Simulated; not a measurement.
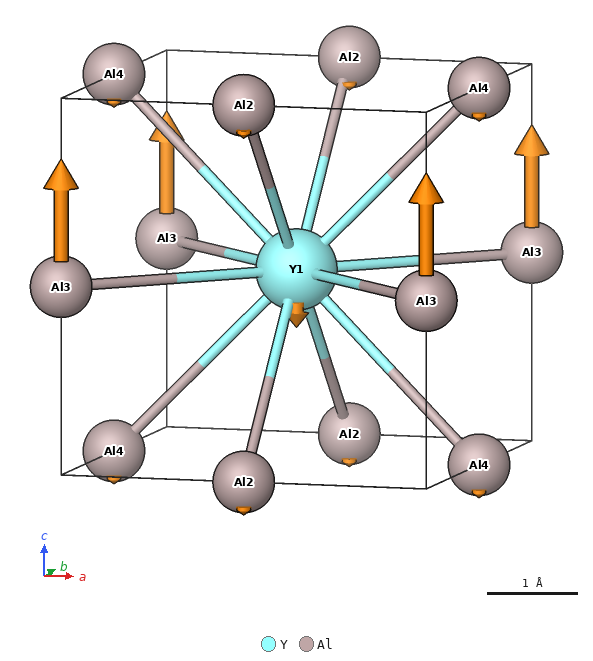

One vibrational mode of a crystal of YAl3 (a generated structure) at the zone centre. The orange arrows give the relative displacements of the atoms. The picture is a ball-and-stick view of the cell of the calculation, seen slightly off an axis.

Theory: DFT PBE, scalar-relativistic, plane waves, PAW. Settings: plane-wave cutoff 420 eV; k-point mesh 12 × 12 × 12; occupations fermi dirac; smearing width 0.15 eV; no spin polarisation.

The frequencies depend somewhat on the k-mesh and the smearing.

Give the symmetry, activity and frequency of this mode.

Answer. This is the T₁u mode (triply degenerate; one member of the set is drawn) at 5.11 THz, the lowest optical level, infrared-active by symmetry. All motion is along c; the kinetic energy is shared as Al 83 %, Y 17 %. In this calculation the crystal has no gap, so free carriers would screen its infrared response.

The PBE phonon run behind this needed 22 min of wall time on one thread of AMD EPYC (Zen 3), with a peak memory of 1.2 GiB. The host was shared with other jobs. The program was a development build.
